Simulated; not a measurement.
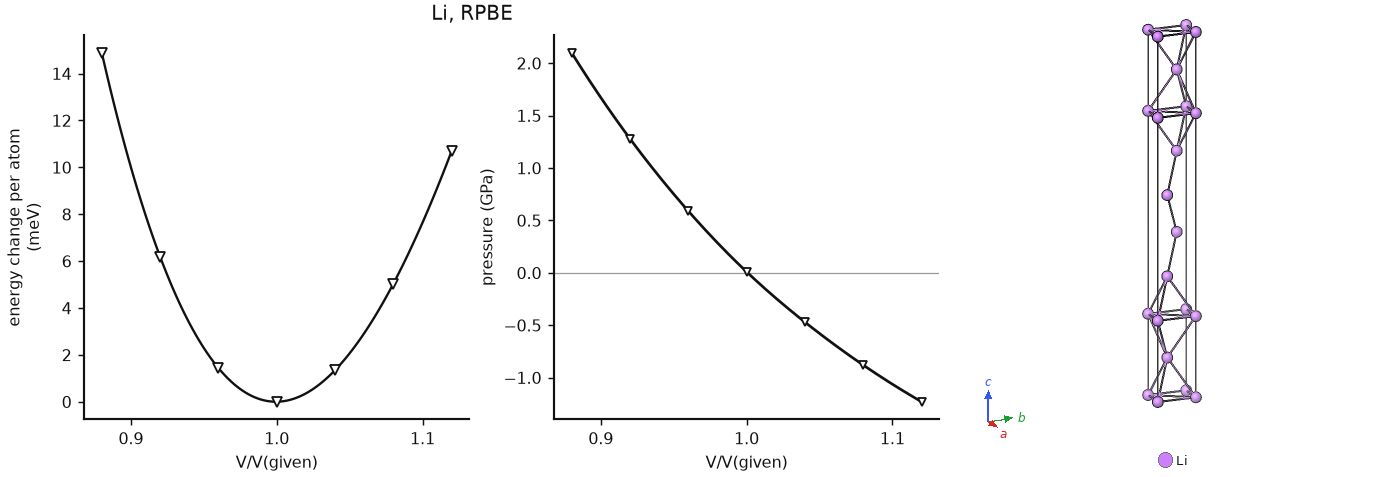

Calculation: plane-wave DFT, scalar-relativistic PAW made under PBE with cores redone for the functional, no dispersion; the given relaxed cell is scaled uniformly, energy at zero smearing counts from the unscaled cell, pressure at the given Fermi-Dirac smearing is positive in compression. Level: RPBE, no spin polarisation.

wave cutoff 420 eV; smearing width 0.1 eV; k mesh 13×13×13.

Cell as given: a = 7.778 Å, b = 7.778 Å, c = 7.778 Å, α = 23.03°, β = 23.03°, γ = 23.03°; 3 atoms.

Caption: Energy change per atom and pressure against V/V(given) for Li, space group R-3m (No. 166). The conventional cell is drawn beside the plot.

V(given) is 21.06 Å³/atom.

A third-order Birch–Murnaghan fit gives V0 = 21.05 Å³/atom, B0 = 13.2 GPa and B′ = 3.3. The energy change per atom is 14.89 meV at V/V(given) 0.88 and 10.70 meV at 1.12; the lowest computed point is at V/V(given) 1.00 (0.00 meV), in a single well. The pressure falls from 2.10 GPa at V/V(given) 0.88 to −1.23 GPa at 1.12, and changes sign near 1.00.

One of the inputs:
```
crystal:
  lattice:
    - [1.5313160621, 0.8841057407, 7.4658877949]
    - [-1.5313160621, 0.8841057407, 7.4658877949]
    - [0.0, -1.7682114814, 7.4658877949]
  atoms:
    - { symbol: Li, position: [0.0, 0.0, 1.0] }
    - { symbol: Li, position: [0.2222671044, 0.2222671044, 0.2222671044] }
    - { symbol: Li, position: [0.7777328956, 0.7777328956, 0.7777328956] }
hamiltonian:
  xc: rpbe
  pseudopotentials:
    kind: paw
    paw:
      Li: "pseudopotentials/Li.paw"
basis:
  ecutwfc: 420
  fft_grid_basis: typed
kpoints:
  mp_grid: { grid: [13, 13, 13], shift: [0, 0, 0] }
magnetization:
  spin_polarized: false
scf:
  occupations: { method: fermi_dirac, width: 0.1 }
  lower_state_search: "off"
output:
  stress: true
```

Timing: 7 timed runs behind this (RPBE equation of state; inputs of 3 atoms) took 5.3 to 8.1 s of wall time each (median 6.4 s), on 2 threads (processor not recorded). The program was a development build.
